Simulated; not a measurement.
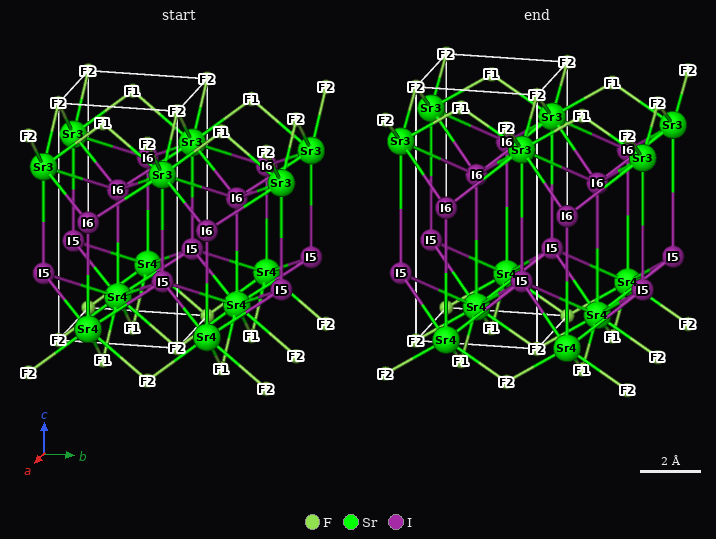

The structure of crystalline SrIF (built on the PbFCl type type) before (left) and after (right) a relaxation, at one scale.

A ball-and-stick model of the cell of the calculation, repeated 2 × 2 × 1 with one cell outlined, seen slightly off an axis.

Computed with DFT, PBEsol, plane waves, PAW.

Input
```yaml
crystal:
  lattice:
    - [4.13, 0.0, 0.0]
    - [0.0, 4.13, 0.0]
    - [0.0, 0.0, 8.3]
  atoms:
    - { symbol: F, position: [0.5, 0.5, 0.0] }
    - { symbol: F, position: [0.0, 0.0, 0.0] }
    - { symbol: Sr, position: [0.5, 0.0, 0.8] }
    - { symbol: Sr, position: [0.0, 0.5, 0.2] }
    - { symbol: I, position: [0.5, 0.0, 0.35] }
    - { symbol: I, position: [0.0, 0.5, 0.65] }
kpoints:
  mp_grid: { grid: [6, 6, 4] }
hamiltonian:
  xc: pbesol
scf:
  occupations: { method: fermi_dirac, width: 0.03 }
relax:
  f_tol: 0.01
  cell: {}
  max_steps: 120
```

Launched with:
```bash
dft run input.yaml --threads 2 --pin off --max-ram 2211MiB --backend cpu --events-out ev --progress --plain --runs-dir out
```

Question: What changed between the two?

Answer: The largest moves relative to the cell, 0.45 Å, are those of Sr3 and Sr4. Sr3 goes along +c. Largest moves by element: Sr 0.45 Å, I 0.17 Å. F stays in place. Cell: a = b 4.130 → 4.202 Å (+1.7 %), c 8.300 → 8.890 Å (+7.1 %). Volume +10.9 %. Some distances before and after: Sr3–I5 3.735 → 4.617 Å, Sr3–I5 (another image) 4.565 → 4.273 Å, Sr3–I6 3.175 → 3.380 Å, F1–Sr3 2.649 → 2.487 Å. Bond angles that change, for instance: Sr3–F1–Sr3 102.4° → 115.3°, Sr3–I6–Sr3 133.8° → 123.1°, Sr3–F1–Sr4 113.1° → 106.6°. The space group stays P4/nmm (No. 129). The energy falls by 149 meV per atom in 10 accepted moves (13 points after the start). Largest force component: 2.3 eV/Å at the start, 0.0011 eV/Å at the end. The pressure goes from 1.78 to 0.01 GPa. At 3 points the geometry stayed and the basis and grid were re-selected for the new cell (energy shift of 4.0 meV per atom at most each time).

Limits of the set-up: without a dispersion correction the spacing of layers or molecules that only dispersion holds together is unreliable.

Run time: the PBEsol relaxation behind this (6 atoms in its input) took 61 s on 2 threads of Arm Neoverse V2, with a peak memory of 0.5 GiB. The host was shared, and the program was a development build.
